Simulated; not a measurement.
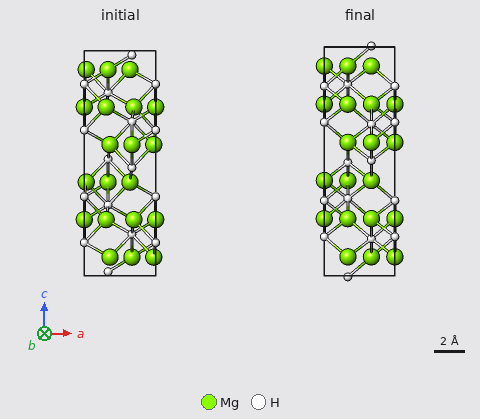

The structure of crystalline Mg3H2 (built on the corundum_167 type) (coarse preliminary run) before (left) and after (right) a relaxation, at one scale.

A ball-and-stick model of the conventional cell (3 times the calculation's cell), seen along the b axis. Lengths and directions refer to the drawn axes.

Case: corundum type (R-3c, No. 167).

All numbers below come from DFT PBE, scalar-relativistic, plane waves, PAW. Set-up: plane-wave cutoff 420 eV; k-point mesh 6 × 6 × 6; occupations gaussian; smearing width 0.1 eV; no spin polarisation; cell and atoms relaxed; force threshold 0.04 eV/Å; at most 70 steps.

### Summarise the run.

The largest moves relative to the cell, 0.36 Å, are those of H atoms. Largest moves by element: H 0.36 Å, Mg 0.15 Å. Cell: a = b 5.603 → 5.542 Å (−1.1 %), c 15.298 → 15.561 Å (+1.7 %). Volume −0.5 %. Some distances before and after: H–Mg 2.184 → 2.299 Å, H–Mg 2.321 → 2.214 Å. The space group stays R-3c (No. 167). The energy falls by 67.1 meV per atom in 7 accepted moves (9 points after the start). The largest force component goes from 0.73 to 0.021 eV/Å. The pressure goes from 0.97 to 0.01 GPa. The line search rejected the trial step at point 6 of the run, counted from 0. At 1 point the geometry stayed and the basis and grid were re-selected for the new cell (energy shift of less than 0.05 meV per atom at most each time).

The PBE cell relaxation behind this (10 atoms in its input) took 92 s on one thread of Arm Neoverse V1, with a peak memory of 0.46 GiB. Command: `dft run input.yaml --threads 1 --pin off --max-ram 2560MiB --backend cpu --events-out ev --progress --plain --runs-dir out`. The host was shared with other jobs. The program was a development build.
